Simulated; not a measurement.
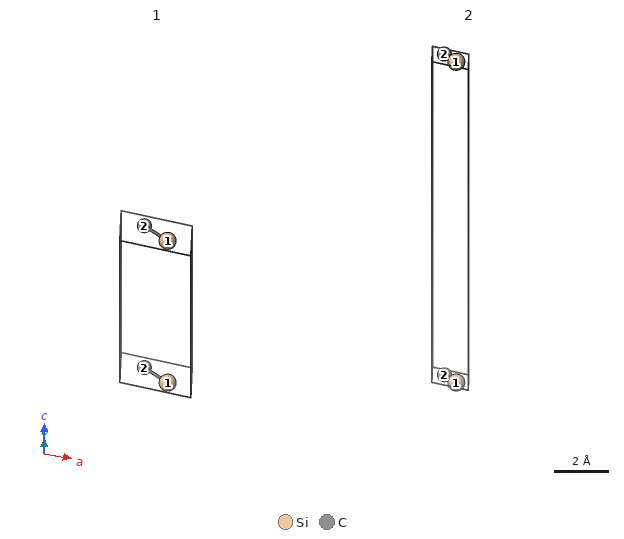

Two geometries of solid SiC (a generated structure, set up in P-6m2) (coarse preliminary run), drawn at one scale. One is the start of a relaxation, the other its converged end. Style: ball-and-stick. Shown: the cell of the calculation, from a free direction.

Theory: DFT PBE, scalar-relativistic, plane waves, PAW. Set-up: plane-wave cutoff 420 eV; k-point mesh 12 × 12 × 2; occupations gaussian; smearing width 0.1 eV; no spin polarisation; cell and atoms relaxed; force threshold 0.04 eV/Å; at most 70 steps.

**Which geometry has the lower energy?**

Structure 1 is the relaxed one. After 26 accepted moves (28 points after the start) the energy has fallen by 70417 meV per atom. All forces vanish by symmetry, so only the cell relaxes. The pressure goes from 1061.95 to 0.15 GPa. At 2 points the geometry stayed and the basis and grid were re-selected for the new cell (energy shift of 1711 meV per atom at most each time). No atom moves by more than 0.005 Å relative to the cell. The drawn cell changes as follows: a = b 1.586 → 3.095 Å (+95.1 %), c 12.854 → 5.684 Å (−55.8 %); the volume changes by +68.4 %. Near-neighbour distances that change, for instance: Si1–Si1 2.748 → 5.361 Å, Si1–C2 2.423 → 4.728 Å, Si1–C2 (another image) 1.832 → 3.574 Å, C2–C2 1.586 → 3.095 Å. Near contacts open: Si1–C2 (1.83 → 3.57 Å). The space group stays P-6m2 (No. 187).

Time and hardware: the PBE cell relaxation behind this (2 atoms in its input) took 90 s (wall time) on one thread of Intel Xeon at 2.7 GHz, with a peak memory of 0.34 GiB. Launch command: `dft run input.yaml --threads 1 --pin off --max-ram 2560MiB --backend cpu --events-out ev --progress --plain --runs-dir out`. The host was shared, and the program was a development build.
